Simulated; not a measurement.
Geometry relaxation of ZnSe (part 1 of 2)

ZnSe (Pm-3m, 2 atoms in the cell), computed with DFT, PBE, plane waves, PAW, no spin polarisation.

The structure is a generated one, with these elements put on the sites of a known structure type; it need not be a known phase. Figures and captions count atoms from 1; the log counts them from 0 in places.

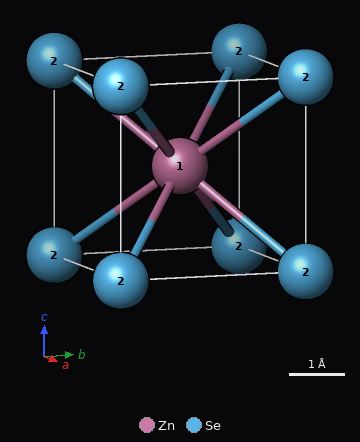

Fig. 1: The input geometry (ball-and-stick view of the cell of the calculation, seen slightly off an axis; atoms are numbered from 1 in the order of the input). Near neighbours in the crystal (not all of them lie inside the picture): Zn has 8 Se at 3.10 Å; Se has 8 Zn at 3.10 Å.

**Results in brief**

| quantity | value |
| --- | --- |
| outcome | converged |
| space group (tolerance 0.01 Å) | Pm-3m (221) |
| electrons treated | 28 |
| free energy | −8787.6815 eV |
| Fermi energy | 9.789 eV |
| pressure | 0.00 GPa |
| final volume | 38.35 Å³ |
| largest force (length of the vector) at the end | under 0.001 eV/Å |
| final cell | a = 3.372 Å, b = 3.372 Å, c = 3.372 Å, α = 90.00°, β = 90.00°, γ = 90.00° |
| hardware | 1 thread of Intel Xeon (Granite Rapids), 128 GiB of memory available, shared host |
| wall time | 2.6 s |
| peak memory | 0.34 GiB |

**Notes**

Settings noted for this run: scf.occupations.method set to tetrahedron_uncorrected (from fermi_dirac); scf.initial_density.chi_scale set to 0.1.

**Input**
```yaml
crystal:
  lattice:
    - [3.581705, 0.0, 0.0]
    - [0.0, 3.581705, 0.0]
    - [0.0, 0.0, 3.581705]
  atoms:
    - { symbol: Zn, position: [0.5, 0.5, 0.5] }
    - { symbol: Se, position: [0.0, 0.0, 0.0] }
  symmetry: { tolerance: 0.0003 }
kpoints:
  mp_grid: { grid: [5, 5, 5], shift: [0, 0, 0] }
magnetization:
  spin_polarized: false
scf:
  occupations: { method: tetrahedron_uncorrected }
  initial_density: { chi_scale: 0.1 }
hamiltonian:
  pseudopotentials: { kind: paw }
  xc: pbe
basis:
  ecutwfc: 420
output:
  forces: true
  stress: true
  eigenvalues: true
  write_density: true
  write_potential: true
  elf: true
  volumetric_format: npy
relax:
  max_steps: 40
  cell: {}
```

Run as:
```bash
dft run input.yaml --threads 1 --pin off --max-ram 2560MiB --backend cpu --events-out ev --progress --plain --runs-dir out
```

**The program's output**
```
Warning: relax: with tetrahedron occupations the Hellmann–Feynman forces and the energy need not agree along the walk (scf.occupations.method in the input reference, under Limitations); prefer a smearing scheme for the relaxation and re-run the relaxed geometry with tetrahedron occupations for the final energies/DOS
Engine: dft, x86_64-unknown-linux-gnu
Pseudopotentials: kind: paw
Pseudopotential: Zn, paw, valence charge 12, recommended cutoff 420 eV (normal), Zn.paw
Pseudopotential: Se, paw, valence charge 16, recommended cutoff 420 eV (normal), Se.paw
Functional definition: PBE
  parameter kappa = 0.804
  parameter beta = 0.06672455060314922
  exchange = pbe_x(kappa = kappa, mu = beta*pi^2/3)
  correlation = pbe_c(beta = beta)
Crystal: 2 atoms, lattice volume = 45.948 Å³
Basis set: ecut = 420 eV, 895 PW (Γ), exchange–correlation on 48×48×48 points (8 copies of the dense FFT grid, shifted against one another)
Bands: 18, of which v1, the nominal top of the filled ones, is band 14 counted from 1 (13 counted from 0)
Symmetry: 48 space group operations
Space group: Pm-3m (ITA 221), of the structure as read, at distance tolerance 1.1e-3 Å
k-points: 10 of 125
Non-local potential: Zn, projectors of the file, l = 0: 2, l = 1: 2, l = 2: 3, l = 3: 1
Non-local potential: Se, projectors of the file, l = 0: 2, l = 1: 2, l = 2: 3, l = 3: 1
PAW form: soft (Blöchl's): semilocal exchange-correlation on the pseudo side does not see the compensation charge
PAW one-centre angular grid: Zn, 590 points (default); XC on 64 Gauss nodes
PAW one-centre angular grid: Se, 590 points (default); XC on 64 Gauss nodes
Initial density: superposition of atomic densities (chi_scale 0.1, normalization cell, long waves kept (reshape's long-wave potential 0.00 eV rms))
Initial wavefunctions: pseudopotential atomic-orbital guess
Functional: x = pbe(κ = 0.804, μ = 0.2195149727645171), c = pbe(β = 0.06672455060314922)
SCF iter   1: F=—  HF=-8787.987123 eV  |F-HF|=—  |Δ(HF+E_count)|=         —  Δρ=6.25e-2  dr2=1.53e0  ethr=3.10e-3  ⟨swp⟩=5.9  Hψ=797  notcnv=0
preconditioner: auto → Kerker (q_TF=auto, 2.512 Å⁻¹)  [metal: no gap  n_scr=18 (ndim 8)  ℏωp=23.2 eV  f_vac=0.000]
SCF iter   2: F=—  HF=-8787.589039 eV  |F-HF|=—  |Δ(HF+E_count)|=   3.98e-1  Δρ=1.75e-2  dr2=1.22e-1  ethr=3.10e-3  ⟨swp⟩=2.1  Hψ=382  notcnv=0
SCF iter   3: F=—  HF=-8787.498444 eV  |F-HF|=—  |Δ(HF+E_count)|=   9.06e-2  Δρ=1.52e-2  dr2=7.18e-2  ethr=4.35e-4  ⟨swp⟩=2.0  Hψ=324  notcnv=0
SCF iter   4: F=—  HF=-8787.471775 eV  |F-HF|=—  |Δ(HF+E_count)|=   2.67e-2  Δρ=3.39e-3  dr2=3.92e-3  ethr=2.57e-4  ⟨swp⟩=2.3  Hψ=304  notcnv=0
SCF iter   5: F=—  HF=-8787.472706 eV  |F-HF|=—  |Δ(HF+E_count)|=   9.31e-4  Δρ=9.56e-4  dr2=5.49e-4  ethr=1.40e-5  ⟨swp⟩=2.0  Hψ=390  notcnv=0
SCF iter   6: F=—  HF=-8787.472363 eV  |F-HF|=—  |Δ(HF+E_count)|=   3.43e-4  Δρ=4.00e-4  dr2=8.11e-5  ethr=1.96e-6  ⟨swp⟩=2.1  Hψ=362  notcnv=0
SCF iter   7: F=—  HF=-8787.472322 eV  |F-HF|=—  |Δ(HF+E_count)|=   4.12e-5  Δρ=1.55e-4  dr2=1.13e-5  ethr=2.90e-7  ⟨swp⟩=2.0  Hψ=360  notcnv=0
SCF iter   8: F=—  HF=-8787.472327 eV  |F-HF|=—  |Δ(HF+E_count)|=   5.55e-6  Δρ=3.51e-5  dr2=5.71e-7  ethr=4.03e-8  ⟨swp⟩=2.0  Hψ=300  notcnv=0
SCF iter   9: F=-8787.472328 eV  HF=-8787.472328 eV  |F-HF|=2.04e-9  |Δ(HF+E_count)|=   2.51e-7  Δρ=4.77e-6  dr2=6.99e-9  ethr=3.57e-10  ⟨swp⟩=7.8  Hψ=1142  notcnv=0
SCF 1 converged in 9 iterations: F = -8787.472328 eV  dr2 = 6.99e-9
  greatest PAW one-centre occupation: 1.000 electrons in one spin orbital (limit 2), on the Se atom at site 1 (counted from 0), in its partial waves of l = 2
relax step   1: F+E_penalty+E_count = -8787.47232764 eV  Δ(F+E_penalty+E_count) = +0.000e0 eV  max|allowed force component| = 1.395e-29 eV/Å  Δτ_max = 0.0000 Å  P = -7.380 GPa  Ω = 45.948 Å³  (9 SCF iters, dr2 threshold 1.00e-7 eV, accepted)
Crystal: 2 atoms, lattice volume = 39.551 Å³
Basis set: ecut = 420 eV, 751 PW (Γ), exchange–correlation on 48×48×48 points (8 copies of the dense FFT grid, shifted against one another)
Initial density: handed on by an earlier stage of this run
Initial wavefunctions: those handed on with the density
iter 1 solved again at ethr=6.17e-5 eV; its pass at ethr=3.10e-3 eV (dr2=1.73e-2 eV) is discarded
SCF iter   1: F=—  HF=-8787.680880 eV  |F-HF|=—  |Δ(HF+E_count)|=         —  Δρ=5.71e-3  dr2=1.70e-2  ethr=6.17e-5  ⟨swp⟩=1.2  Hψ=1157  notcnv=0
preconditioner: auto → none  [metal: no gap  n_scr=6 (ndim 8)  ℏωp=25.1 eV  f_vac=0.000]
SCF iter   2: F=—  HF=-8787.677952 eV  |F-HF|=—  |Δ(HF+E_count)|=   2.93e-3  Δρ=3.88e-3  dr2=6.05e-3  ethr=6.06e-5  ⟨swp⟩=2.9  Hψ=321  notcnv=0
SCF iter   3: F=—  HF=-8787.675607 eV  |F-HF|=—  |Δ(HF+E_count)|=   2.35e-3  Δρ=1.22e-3  dr2=2.48e-4  ethr=2.16e-5  ⟨swp⟩=2.7  Hψ=389  notcnv=0
SCF iter   4: F=—  HF=-8787.675668 eV  |F-HF|=—  |Δ(HF+E_count)|=   6.09e-5  Δρ=4.31e-4  dr2=2.43e-5  ethr=8.85e-7  ⟨swp⟩=2.3  Hψ=308  notcnv=0
SCF iter   5: F=—  HF=-8787.675670 eV  |F-HF|=—  |Δ(HF+E_count)|=   1.72e-6  Δρ=9.13e-5  dr2=4.69e-6  ethr=8.67e-8  ⟨swp⟩=2.1  Hψ=305  notcnv=0
SCF iter   6: F=—  HF=-8787.675669 eV  |F-HF|=—  |Δ(HF+E_count)|=   1.02e-6  Δρ=3.82e-5  dr2=3.64e-7  ethr=1.67e-8  ⟨swp⟩=2.5  Hψ=367  notcnv=0
SCF iter   7: F=-8787.675669 eV  HF=-8787.675669 eV  |F-HF|=3.53e-9  |Δ(HF+E_count)|=   2.22e-7  Δρ=3.54e-6  dr2=3.26e-9  ethr=7.14e-10  ⟨swp⟩=7.4  Hψ=1207  notcnv=0
SCF 2 converged in 7 iterations: F = -8787.675669 eV  dr2 = 3.26e-9
relax step   2: F+E_penalty+E_count = -8787.67566872 eV  Δ(F+E_penalty+E_count) = -2.033e-1 eV  max|allowed force component| = 2.021e-30 eV/Å  Δτ_max = 0.0000 Å  P = -1.798 GPa  Ω = 39.551 Å³  energy of the carried Pulay correction = +1.633e-3 eV  (7 SCF iters, dr2 threshold 2.00e-7 eV, accepted)
Crystal: 2 atoms, lattice volume = 37.856 Å³
Basis set: ecut = 420 eV, 739 PW (Γ), exchange–correlation on 48×48×48 points (8 copies of the dense FFT grid, shifted against one another)
iter 1 solved again at ethr=4.92e-6 eV; its pass at ethr=3.10e-3 eV (dr2=1.38e-3 eV) is discarded
SCF iter   1: F=—  HF=-8787.682138 eV  |F-HF|=—  |Δ(HF+E_count)|=         —  Δρ=1.55e-3  dr2=1.35e-3  ethr=4.92e-6  ⟨swp⟩=2.2  Hψ=1176  notcnv=0
preconditioner: auto → none  [metal: no gap  n_scr=6 (ndim 8)  ℏωp=25.6 eV  f_vac=0.000]
SCF iter   2: F=—  HF=-8787.681899 eV  |F-HF|=—  |Δ(HF+E_count)|=   2.39e-4  Δρ=1.20e-3  dr2=4.58e-4  ethr=4.82e-6  ⟨swp⟩=2.9  Hψ=320  notcnv=0
SCF iter   3: F=—  HF=-8787.681725 eV  |F-HF|=—  |Δ(HF+E_count)|=   1.73e-4  Δρ=3.79e-4  dr2=2.12e-5  ethr=1.64e-6  ⟨swp⟩=2.5  Hψ=308  notcnv=0
SCF iter   4: F=—  HF=-8787.681734 eV  |F-HF|=—  |Δ(HF+E_count)|=   8.97e-6  Δρ=1.52e-4  dr2=3.03e-6  ethr=7.56e-8  ⟨swp⟩=2.3  Hψ=304  notcnv=0
SCF iter   5: F=—  HF=-8787.681736 eV  |F-HF|=—  |Δ(HF+E_count)|=   1.27e-6  Δρ=1.79e-5  dr2=2.23e-7  ethr=1.08e-8  ⟨swp⟩=2.1  Hψ=301  notcnv=0
SCF iter   6: F=-8787.681735 eV  HF=-8787.681735 eV  |F-HF|=4.08e-8  |Δ(HF+E_count)|=   1.30e-7  Δρ=1.11e-5  dr2=3.13e-8  ethr=7.14e-10  ⟨swp⟩=7.4  Hψ=1302  notcnv=0
SCF 3 converged in 6 iterations: F = -8787.681735 eV  dr2 = 3.13e-8
relax step   3: F+E_penalty+E_count = -8787.68173542 eV  Δ(F+E_penalty+E_count) = -6.067e-3 eV  max|allowed force component| = 1.611e-30 eV/Å  Δτ_max = 0.0000 Å  P = +0.851 GPa  Ω = 37.856 Å³  energy of the carried Pulay correction = +2.107e-3 eV  (6 SCF iters, dr2 threshold 2.00e-7 eV, accepted)
Crystal: 2 atoms, lattice volume = 38.385 Å³
iter 1 solved again at ethr=5.95e-7 eV; its pass at ethr=3.10e-3 eV (dr2=1.67e-4 eV) is discarded
SCF iter   1: F=—  HF=-8787.682937 eV  |F-HF|=—  |Δ(HF+E_count)|=         —  Δρ=4.86e-4  dr2=1.38e-4  ethr=5.95e-7  ⟨swp⟩=2.4  Hψ=1123  notcnv=0
preconditioner: auto → none  [metal: no gap  n_scr=6 (ndim 8)  ℏωp=25.4 eV  f_vac=0.000]
SCF iter   2: F=—  HF=-8787.682908 eV  |F-HF|=—  |Δ(HF+E_count)|=   2.88e-5  Δρ=3.85e-4  dr2=4.86e-5  ethr=4.94e-7  ⟨swp⟩=2.9  Hψ=320  notcnv=0
SCF iter   3: F=—  HF=-8787.682891 eV  |F-HF|=—  |Δ(HF+E_count)|=   1.78e-5  Δρ=1.22e-4  dr2=2.24e-6  ethr=1.74e-7  ⟨swp⟩=2.6  Hψ=310  notcnv=0
SCF iter   4: F=—  HF=-8787.682892 eV  |F-HF|=—  |Δ(HF+E_count)|=   1.09e-6  Δρ=4.94e-5  dr2=3.33e-7  ethr=8.00e-9  ⟨swp⟩=2.3  Hψ=304  notcnv=0
SCF iter   5: F=-8787.682892 eV  HF=-8787.682892 eV  |F-HF|=5.18e-8  |Δ(HF+E_count)|=   1.12e-7  Δρ=6.13e-6  dr2=2.59e-8  ethr=7.14e-10  ⟨swp⟩=7.3  Hψ=1091  notcnv=0
SCF 4 converged in 5 iterations: F = -8787.682892 eV  dr2 = 2.59e-8
  Residual-converged pass: ⟨swp⟩=1.0  Hψ=220  notcnv=0  max |occ|·‖R‖ = 6.9e-9 eV (tolerance 1.0e-8 eV)  dr2=2.59e-8  dr2_onsite=5.98e-8  max |Δocc| = 2.3e-11
relax step   4: F+E_penalty+E_count = -8787.68289186 eV  Δ(F+E_penalty+E_count) = -1.156e-3 eV  max|allowed force component| = 5.037e-30 eV/Å  Δτ_max = 0.0000 Å  P = -0.047 GPa  Ω = 38.385 Å³  energy of the carried Pulay correction = +1.957e-3 eV  (5 SCF iters, dr2 threshold 2.00e-7 eV, accepted)
Initial wavefunctions: pseudopotential atomic-orbital guess (no wavefunctions were taken with the density)
iter 1 solved again at ethr=2.04e-7 eV; its pass at ethr=3.10e-3 eV (dr2=5.71e-5 eV) is discarded
SCF iter   1: F=—  HF=-8787.681555 eV  |F-HF|=—  |Δ(HF+E_count)|=         —  Δρ=2.33e-4  dr2=6.71e-6  ethr=2.04e-7  ⟨swp⟩=2.9  Hψ=1339  notcnv=0
SCF iter   2: F=—  HF=-8787.681549 eV  |F-HF|=—  |Δ(HF+E_count)|=   6.27e-6  Δρ=2.95e-4  dr2=1.61e-5  ethr=2.40e-8  ⟨swp⟩=2.7  Hψ=338  notcnv=0
SCF iter   3: F=—  HF=-8787.681547 eV  |F-HF|=—  |Δ(HF+E_count)|=   2.08e-6  Δρ=7.49e-5  dr2=3.04e-6  ethr=2.40e-8  ⟨swp⟩=2.9  Hψ=319  notcnv=0
SCF iter   4: F=—  HF=-8787.681548 eV  |F-HF|=—  |Δ(HF+E_count)|=   1.10e-6  Δρ=1.99e-5  dr2=2.21e-7  ethr=1.08e-8  ⟨swp⟩=2.4  Hψ=305  notcnv=0
SCF iter   5: F=—  HF=-8787.681548 eV  |F-HF|=—  |Δ(HF+E_count)|=   5.10e-8  Δρ=6.45e-6  dr2=6.36e-9  ethr=7.90e-10  ⟨swp⟩=2.2  Hψ=291  notcnv=0
SCF iter   6: F=—  HF=-8787.681548 eV  |F-HF|=—  |Δ(HF+E_count)|=   6.68e-9  Δρ=2.78e-7  dr2=1.59e-11  ethr=1.00e-12  ⟨swp⟩=4.5  Hψ=995  notcnv=0
SCF iter   7: F=-8787.681548 eV  HF=-8787.681548 eV  |F-HF|=1.82e-12  |Δ(HF+E_count)|=  3.64e-12  Δρ=1.05e-7  dr2=3.38e-12  ethr=1.00e-12  ⟨swp⟩=5.2  Hψ=782  notcnv=0
SCF 5 converged in 7 iterations: F = -8787.681548 eV  dr2 = 3.38e-12
relax step   5: F+E_penalty+E_count = -8787.68154769 eV  Δ(F+E_penalty+E_count) = +1.344e-3 eV  max|allowed force component| = 2.350e-30 eV/Å  Δτ_max = 0.0000 Å  P = -0.060 GPa  Ω = 38.385 Å³  stress off target by 6.00e-2 GPa  SCF on the basis re-selected at this cell (its energy is not comparable with the rows above)  (7 SCF iters)
basis re-selected at this cell: Δ(F+E_penalty+E_count) = +1.344e-3 eV, ΔP = -0.012 GPa vs the last step (what re-selecting the basis moved, of the pressure what is left beyond the Pulay correction that the steps carried, after the strain that the cell walked since its last selection, with what the two solves' SCF thresholds leave and, on support functions, any second-order correction that the steps lacked; it is no measure of the basis error at this ecutwfc). This SCF's stress stands 6.00e-2 GPa from its target on what of the cell is left free (relax.cell.stress_tol is 5.00e-2 GPa) and its largest allowed force component is 2.35e-30 eV/Å (relax.f_tol is 1.00e-2 eV/Å): not within both, so this SCF does not close the relaxation
Crystal: 2 atoms, lattice volume = 38.349 Å³
iter 1 solved again at ethr=2.76e-9 eV; its pass at ethr=3.10e-3 eV (dr2=7.74e-7 eV) is discarded
SCF iter   1: F=—  HF=-8787.681571 eV  |F-HF|=—  |Δ(HF+E_count)|=         —  Δρ=3.23e-5  dr2=6.22e-7  ethr=2.76e-9  ⟨swp⟩=3.0  Hψ=1157  notcnv=0
SCF iter   2: F=—  HF=-8787.681567 eV  |F-HF|=—  |Δ(HF+E_count)|=   4.38e-6  Δρ=2.49e-5  dr2=2.15e-7  ethr=2.22e-9  ⟨swp⟩=2.8  Hψ=315  notcnv=0
SCF iter   3: F=—  HF=-8787.681567 eV  |F-HF|=—  |Δ(HF+E_count)|=   7.77e-8  Δρ=8.03e-6  dr2=1.00e-8  ethr=7.69e-10  ⟨swp⟩=2.0  Hψ=300  notcnv=0
SCF iter   4: F=-8787.681567 eV  HF=-8787.681567 eV  |F-HF|=4.22e-10  |Δ(HF+E_count)|=   4.37e-9  Δρ=3.41e-6  dr2=1.58e-9  ethr=3.21e-11  ⟨swp⟩=6.2  Hψ=915  notcnv=0
SCF 6 converged in 4 iterations: F = -8787.681567 eV  dr2 = 1.58e-9
relax step   6: F+E_penalty+E_count = -8787.68156653 eV  Δ(F+E_penalty+E_count) = -1.884e-5 eV  max|allowed force component| = 7.921e-30 eV/Å  Δτ_max = 0.0000 Å  P = -0.002 GPa  Ω = 38.349 Å³  energy of the carried Pulay correction = +1.197e-5 eV  (4 SCF iters, dr2 threshold 8.99e-9 eV, accepted)
iter 1 solved again at ethr=3.06e-7 eV; its pass at ethr=3.10e-3 eV (dr2=8.58e-5 eV) is discarded
SCF iter   1: F=—  HF=-8787.681497 eV  |F-HF|=—  |Δ(HF+E_count)|=         —  Δρ=1.12e-5  dr2=1.68e-8  ethr=3.06e-7  ⟨swp⟩=3.0  Hψ=1320  notcnv=0
eigensolver tolerance schedule: the retry pair's looser diagonalisation over-reported the residual by 5107.18 of it (diagonalisation noise at 1.02 of the residual, at the tolerance the schedule requests for it); recorded, not acted on — ethr = c·dr2/N_el stays at c = 1.0e-1
SCF iter   2: F=—  HF=-8787.681491 eV  |F-HF|=—  |Δ(HF+E_count)|=   6.19e-6  Δρ=9.66e-6  dr2=1.55e-8  ethr=6.00e-11  ⟨swp⟩=2.7  Hψ=395  notcnv=0
SCF iter   3: F=—  HF=-8787.681491 eV  |F-HF|=—  |Δ(HF+E_count)|=   9.14e-9  Δρ=5.15e-6  dr2=9.62e-9  ethr=5.54e-11  ⟨swp⟩=2.5  Hψ=307  notcnv=0
SCF iter   4: F=—  HF=-8787.681491 eV  |F-HF|=—  |Δ(HF+E_count)|=   5.66e-9  Δρ=9.00e-7  dr2=1.87e-10  ethr=3.44e-11  ⟨swp⟩=2.2  Hψ=303  notcnv=0
SCF iter   5: F=-8787.681491 eV  HF=-8787.681491 eV  |F-HF|=1.82e-12  |Δ(HF+E_count)|=  1.64e-11  Δρ=2.41e-7  dr2=7.65e-12  ethr=1.00e-12  ⟨swp⟩=4.3  Hψ=881  notcnv=0
SCF 7 converged in 5 iterations: F = -8787.681491 eV  dr2 = 7.65e-12
relax step   7: F+E_penalty+E_count = -8787.68149112 eV  Δ(F+E_penalty+E_count) = +7.541e-5 eV  max|allowed force component| = 7.560e-31 eV/Å  Δτ_max = 0.0000 Å  P = -0.000 GPa  Ω = 38.349 Å³  stress off target by 4.74e-4 GPa  SCF on the basis re-selected at this cell (its energy is not comparable with the rows above)  (5 SCF iters)
```

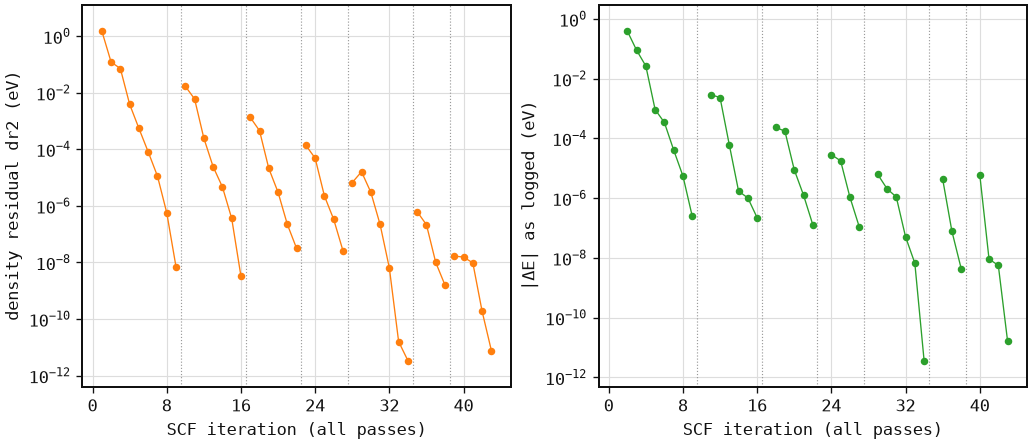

Fig. 2: Convergence of the self-consistent field: density residual dr2 and size of the energy change against the SCF iteration. The dotted lines part the SCF passes of the relaxation: geometry steps, rejected trials and re-solves on a re-selected basis. The 7 passes take 4 to 9 iterations each, 43 in all.
